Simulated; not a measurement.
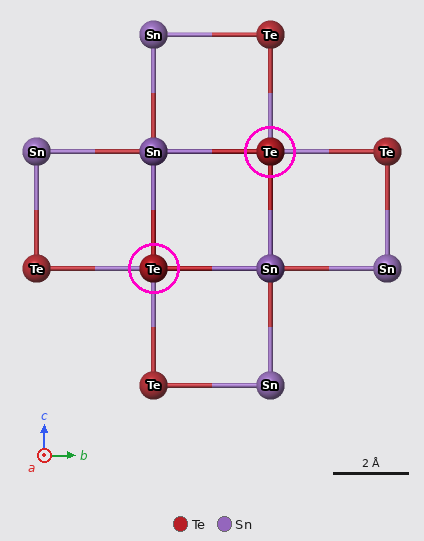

Perfect SnTe. Style: ball-and-stick. Shown: the atoms within 6.0 Å of one point, along the a axis.

Method: DFT, PBEsol, PAW, plane waves. Settings: plane-wave cutoff 420 eV; k-point mesh 1 × 1 × 1; mesh shifted by (0.25, 0.25, 0.25); no spin polarisation. Fermi-Dirac smearing of 0.01 eV. A uniform background neutralises the charged cell. The axes drawn are those of the host's conventional cell.

A tin atom is replaced by bismuth and a tellurium atom is taken out (a vacancy), the two sites 5.4 Å apart at the ringed places, in charge state −1. The supercell has 64 sites, and the atoms are relaxed at the host's cell.

### Predict the relaxed surroundings of the defect.

In the host the Sn atom has 6 Te at 3.14 Å; the Bi atom ends with 6 Te at 3.02 to 3.32 Å. Around the empty Te site the host had 6 Sn at 3.14 Å; after relaxation the nearest atoms are 1 Sn at 0.60 Å. Of the host's atoms, a tin atom moves furthest from its site, by 2.56 Å. The Bi atom itself moves about 0.23 Å from where it was put, the exact value depending on how a shift of the host is counted.

The relaxed defect, seen from the same direction:

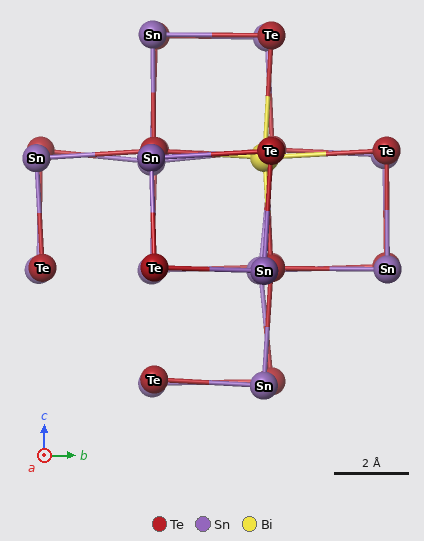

Limits of the set-up: the cell is charged, on a uniform background, and energies carry no finite-size correction.

The run behind this (63 atoms in its input, 3 SCF iterations) needed 21 s of wall time on one NVIDIA GB200 GPU, with 8 threads of Arm Neoverse V2. Launch command: `dft run in.yaml --threads 8 --pin off --max-ram 118750MiB --runs-dir r --events-out ev --progress --plain --backend cuda --devices 0, --max-vram 170GiB`. The machine was shared, and the program was a development build.
